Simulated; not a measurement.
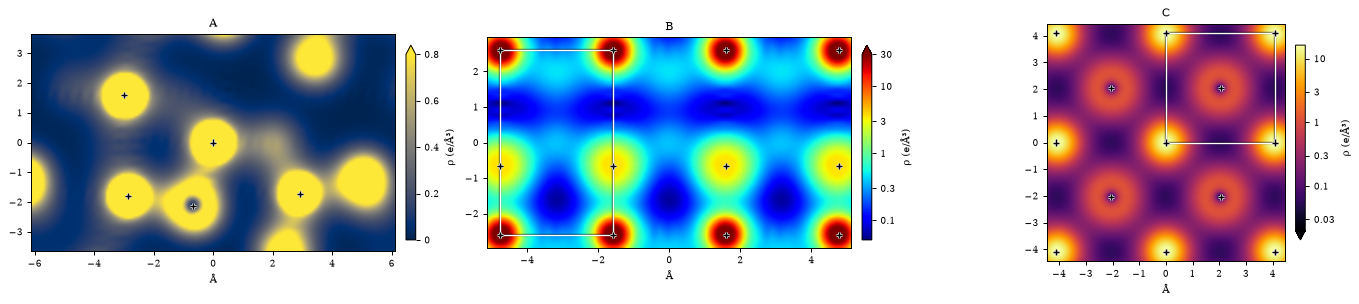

The valence pseudo-density of 3 systems, each on a plane through atoms (crosses mark nuclei in the plane).

Method: DFT, PBE, plane-wave PAW, default files, scalar-relativistic.

System 1: GaN, the (100) plane of the conventional cell. Space group P6₃mc; computed pressure about 5 GPa in this cell.

System 2: GeS$_{2}$, the (001) plane of the calculation cell. Space group Fdd2; computed pressure about 3 GPa in this cell.

System 3: SnS, the (001) plane of the conventional cell. Space group I4/mmm.

```
CELL_PARAMETERS angstrom
2.90000 -2.90000 0.00000
2.90000 2.90000 0.00000
0.00000 0.00000 5.97400
ATOMIC_POSITIONS crystal
Sn 0.50000 0.50000 0.00000
Sn 0.00000 0.00000 0.50000
S 0.00000 0.00000 0.00000
S 0.50000 0.50000 0.50000
```

Q: Match each panel to its system.

A: Panel A is system 2, GeS$_{2}$: the plane holds Ge and S. Ge–S (2.24 Å): ρ at the midpoint is about 0.71 e/Å³. Panel B is system 1, GaN: the plane holds Ga and N. Ga–N (1.96 Å): ρ at the midpoint is about 0.71 e/Å³. Panel C is system 3, SnS: the plane holds Sn and S. Sn–S (2.90 Å): ρ is about 0.24 e/Å³ halfway.

Timing: 3 timed runs behind this (inputs of 2 to 18 atoms) took 13 s to 2.8 min of wall time each, on 1 to 4 threads of Intel Xeon Platinum 8488C (Sapphire Rapids). The hosts were shared, so the times are rough. The program was a development build.
